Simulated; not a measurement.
Na: several calculations on one system

**1. Relaxation**

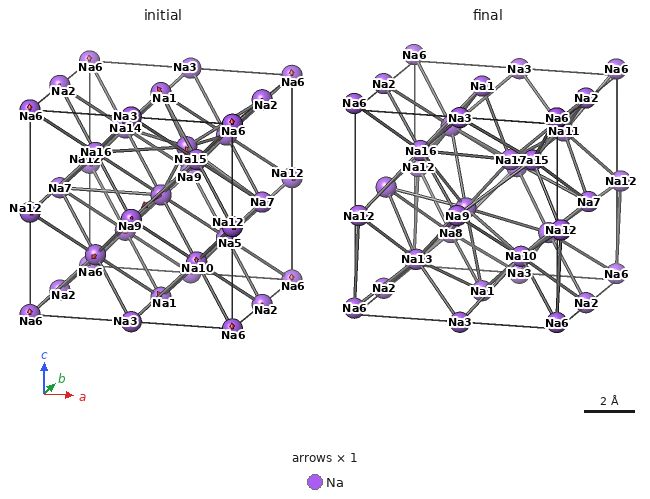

The structure of a defect cell of composition Na before (left) and after (right) a relaxation, at one scale. The red arrows give the displacements, at their true length.

The picture is a ball-and-stick view of the cell of the calculation (origin shifted), seen slightly off an axis.

It is an interstitial Na in bcc Na. The run prepares the start of a later molecular dynamics calculation, from a guessed geometry.

Method: DFT PBEsol, scalar-relativistic, plane waves, PAW. (plane-wave cutoff 420 eV; k-point mesh 2 × 2 × 2; occupations fermi dirac; smearing width 0.1 eV; no spin polarisation; atoms relaxed in a fixed cell; force threshold 0.08 eV/Å; at most 25 steps)

Q: Summarise the run.

A: The largest move is that of a Na atom, 1.05 Å along [−3 0 −2]. The cell doesn't change. Near-neighbour distances that change, for instance: Na–Na 3.663 → 5.253 Å, Na–Na 3.663 → 5.042 Å, Na–Na 4.230 → 3.384 Å, Na–Na 3.663 → 4.477 Å. After 8 geometry steps the energy has fallen by 1.568 eV per cell of the calculation. The largest force component left free by the constraints goes from 1.4 to 0.031 eV/Å. The run took 78 s on 2 threads of Arm Neoverse V1, with other jobs on the host, peak memory 0.98 GiB.

Limits of the set-up: the k-point mesh may be coarse for a cell with partly filled bands; the program's low-accuracy preset was used; the periodic images lie only 8.5 Å apart, so the values are limited by the cell's size.

**2. Dynamics**

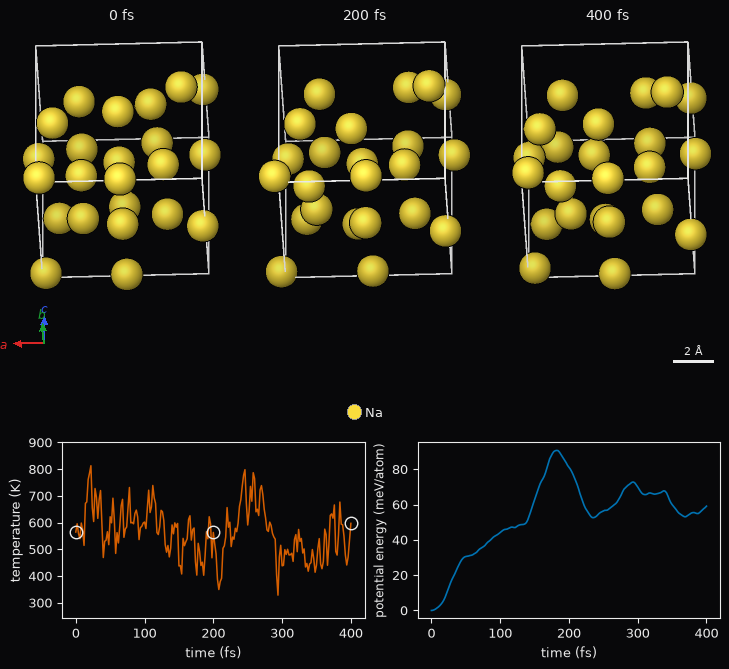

Molecular dynamics of Na with an interstitial Na (17 atoms in the cell), 400 fs long. Frames and the history of the run. The picture is a spheres-only view of the simulation cell, seen from a free direction.

All numbers below come from DFT PBEsol, scalar-relativistic, plane waves, PAW. Set-up: plane-wave cutoff 420 eV; k-point mesh 2 × 2 × 2; Fermi-Dirac smearing 0.1 eV; low-accuracy preset; Langevin thermostat (NVT); set temperature 600 K; time step 2 fs; friction 0.05 per fs.

The input:
```yaml
accuracy: low
crystal:
  lattice:
    - [8.46, 0.0, 0.0]
    - [0.0, 8.46, 0.0]
    - [0.0, 0.0, 8.46]
  atoms:
    - { symbol: Na, position: [-0.02008163, 0.00282654, 0.02975319] }
    - { symbol: Na, position: [0.49322341, 0.00255147, 0.00762559] }
    - { symbol: Na, position: [0.01572132, 0.50703828, -0.00320802] }
    - { symbol: Na, position: [-0.10091443, 0.00415872, 0.42861392] }
    - { symbol: Na, position: [0.2390914, 0.24093037, 0.27493705] }
    - { symbol: Na, position: [0.49814415, 0.49426293, 0.03238512] }
    - { symbol: Na, position: [0.50601789, 0.00250783, 0.50258932] }
    - { symbol: Na, position: [0.74358036, 0.27812009, 0.23145847] }
    - { symbol: Na, position: [0.00264135, 0.50685377, 0.51718145] }
    - { symbol: Na, position: [0.24320157, 0.76233059, 0.27401458] }
    - { symbol: Na, position: [0.29932268, 0.29221219, 0.763251] }
    - { symbol: Na, position: [0.51944451, 0.49552926, 0.4861868] }
    - { symbol: Na, position: [0.73723479, 0.72695253, 0.23218168] }
    - { symbol: Na, position: [0.75355358, 0.25199898, 0.75844285] }
    - { symbol: Na, position: [0.32118601, 0.6971225, 0.76502673] }
    - { symbol: Na, position: [0.74958271, 0.75058372, 0.75875363] }
    - { symbol: Na, position: [0.12634214, -0.01739627, 0.68541334] }
basis:
  ecutwfc: 420.0
kpoints:
  mp_grid: { grid: [2, 2, 2] }
hamiltonian:
  xc: pbesol
scf:
  occupations: { method: fermi_dirac, width: 0.1 }
  lower_state_search: "off"
md:
  timestep: 2
  n_steps: 200
  ensemble: nvt_langevin
  temperature: 600.0
  initial_velocities: maxwell_boltzmann
  seed: 39874
  friction: 0.05
```

Command:
```bash
dft run input.yaml --threads 2 --pin off --max-ram 5120MiB --backend cpu --events-out ev --progress --plain --runs-dir out
```

Q: Describe the run.

A: The mean temperature in the second half is 548 K (standard deviation 101 K). The potential energy in the second half lies on average 62.3 meV per atom above the first frame. In the second half of the run the atoms are, in the root-mean-square, this far from where they began (common drift taken out): Na 0.53 Å. That is small against the typical shortest distance between atoms in the first frame, about 3.4 Å: the atoms vibrate about their sites and the arrangement holds.

Limits of the set-up: the k-point mesh may be coarse for a cell with partly filled bands; the program's low-accuracy preset was used; the periodic images lie only 8.5 Å apart, so the values are limited by the cell's size.

The run took 32 min on 2 threads of Arm Neoverse V1 (shared host), peak memory 1.3 GiB.

**3. Dynamics**

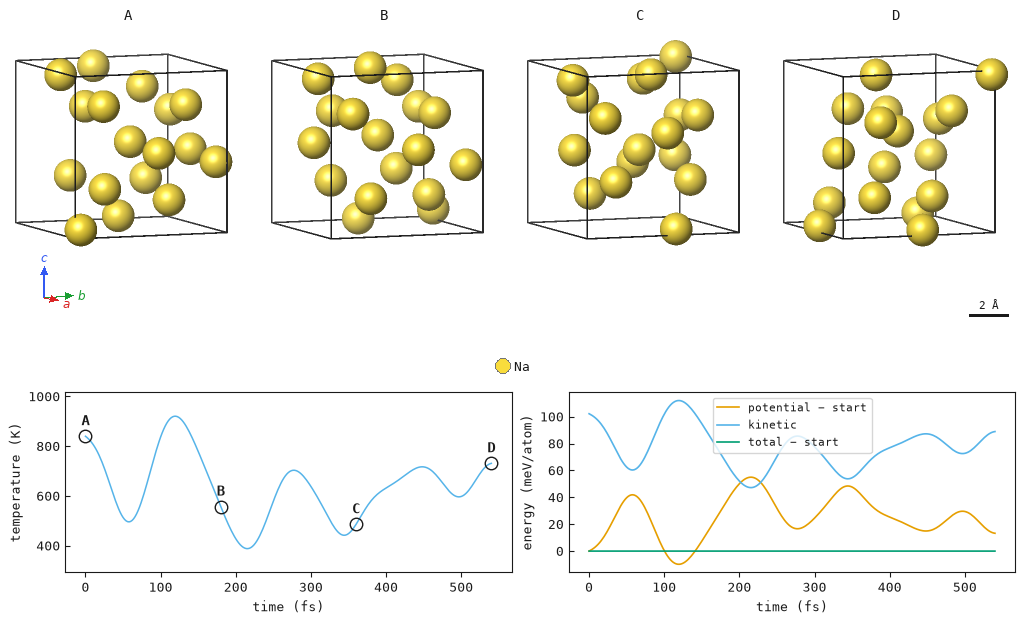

A Born-Oppenheimer molecular dynamics run of Na with an interstitial Na (17 atoms in the cell), 540 fs long. It starts from the last geometry of an earlier run, with fresh velocities. Frames (A at 0 fs, B at 180 fs, C at 360 fs, D at 540 fs) and the history of the run. A spheres-only model of the simulation cell, seen slightly off an axis. Atoms that leave the cell re-enter on the other side.

All numbers below come from DFT PBEsol, scalar-relativistic, plane waves, PAW. Settings: plane-wave cutoff 420 eV; k-point mesh 2 × 2 × 2; Fermi-Dirac smearing 0.1 eV; low-accuracy preset; constant energy (NVE); velocities drawn for 840 K; time step 2 fs.

Input
```yaml
accuracy: low
crystal:
  lattice:
    - [8.46, 0.0, 0.0]
    - [0.0, 8.46, 0.0]
    - [0.0, 0.0, 8.46]
  atoms:
    - { symbol: Na, position: [-0.03375147, 0.04483456, 0.04566323] }
    - { symbol: Na, position: [0.48401992, 0.09994379, -0.04717885] }
    - { symbol: Na, position: [0.01031261, 0.50084658, -0.05406527] }
    - { symbol: Na, position: [-0.10075318, -0.03920971, 0.42406251] }
    - { symbol: Na, position: [0.21970533, 0.2655838, 0.2997045] }
    - { symbol: Na, position: [0.50143432, 0.47272211, 0.07072692] }
    - { symbol: Na, position: [0.5479475, -0.07081358, 0.47122074] }
    - { symbol: Na, position: [0.73967079, 0.29113729, 0.26460105] }
    - { symbol: Na, position: [-0.01983593, 0.55361318, 0.50024401] }
    - { symbol: Na, position: [0.24760264, 0.75262454, 0.2694273] }
    - { symbol: Na, position: [0.26281255, 0.34849136, 0.72739642] }
    - { symbol: Na, position: [0.59066662, 0.51651909, 0.53494755] }
    - { symbol: Na, position: [0.78665442, 0.69534898, 0.18853577] }
    - { symbol: Na, position: [0.82113119, 0.25079835, 0.78494294] }
    - { symbol: Na, position: [0.27128848, 0.72067008, 0.83735052] }
    - { symbol: Na, position: [0.76903858, 0.81265564, 0.76974357] }
    - { symbol: Na, position: [0.13291352, -0.03989213, 0.6724608] }
basis:
  ecutwfc: 420.0
kpoints:
  mp_grid: { grid: [2, 2, 2] }
hamiltonian:
  xc: pbesol
scf:
  occupations: { method: fermi_dirac, width: 0.1 }
  lower_state_search: "off"
md:
  timestep: 2
  n_steps: 270
  ensemble: nve
  temperature: 840.0
  initial_velocities: maxwell_boltzmann
  seed: 53918
```

Command:
```bash
dft run input.yaml --threads 2 --pin off --max-ram 5120MiB --backend cpu --events-out ev --progress --plain --runs-dir out
```

Describe the run.

Answer. In the second half of the run the atoms are, in the root-mean-square, this far from where they began (common drift taken out): Na 1.18 Å. Against the typical shortest distance between atoms in the first frame, about 3.1 Å these are large excursions, but over 540 fs one can't yet tell strong vibration from the start of diffusion. Over the second half the temperature averages 620 K (spread ±82 K). The potential energy still changes at the end, so equilibrium isn't shown. The potential energy in the second half lies on average 26.8 meV per atom above the first frame.

Limits of the set-up: the k-point mesh may be coarse for a cell with partly filled bands; the program's low-accuracy preset was used; the periodic images lie only 8.5 Å apart, so the values are limited by the cell's size.
